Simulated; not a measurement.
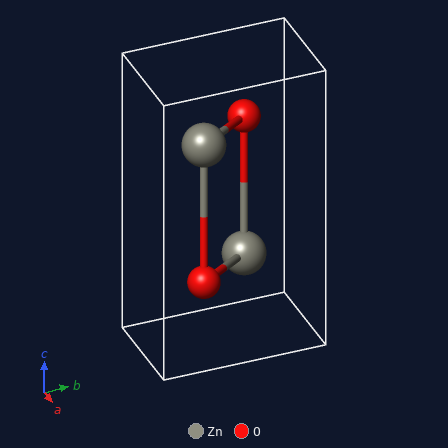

System: ZnO, space group P6_3/mmc (No. 194) (cell built by us, not taken from a database). The picture shows the cell.

The given structure:
```
CELL_PARAMETERS angstrom
3.40992 0.00000 0.00000
-1.70496 2.95307 0.00000
0.00000 0.00000 4.48869
ATOMIC_POSITIONS crystal
Zn 0.33333 0.66667 0.25000
Zn 0.66667 0.33333 0.75000
O 0.66667 0.33333 0.25000
O 0.33333 0.66667 0.75000
```

How it was computed, with an electronic-structure code: Born effective charges by linear response at the zone centre, in units of the proton charge, Cartesian axes of the given cell; DFT, PBEsol, plane waves, PAW. Level: PBEsol, no spin polarisation.

periodic directions 3; potentials PAW; wave cutoff 420 eV; k mesh 9×9×6.

Describe the result: the mean Born effective charge of each atom. The cases: Zn 1; Zn 2; O 1; O 2.

All are equal in size, 2.20 e, and the charges add up to 0.00 e. Zn 1, Zn 2, O 1 and O 2 are equally anisotropic; for Zn 1: its diagonal components run from 2.13 to 2.33 e. The Born charge xx, in e, is 2.131 for Zn 1, 2.131 for Zn 2, −2.131 for O 1 and −2.131 for O 2. The Born charge zz, in e, is 2.335 for Zn 1, 2.335 for Zn 2, −2.335 for O 1 and −2.335 for O 2.

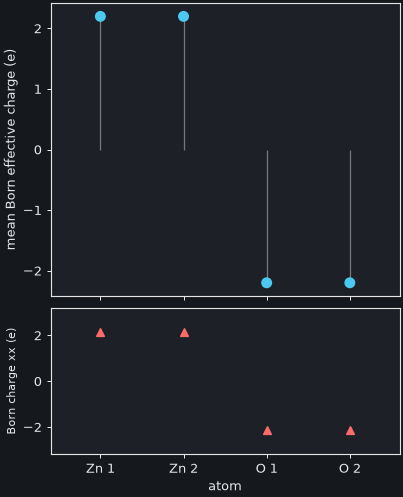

Note: field response not settled on the k mesh.

Cost: the PBEsol phonon run behind this needed 3.7 min on 2 threads (processor not recorded). Launch command: `dft run input.yaml --threads 2 --pin off --max-ram 2211MiB --backend cpu --events-out ev --progress --plain --runs-dir out`. The program was a development build.
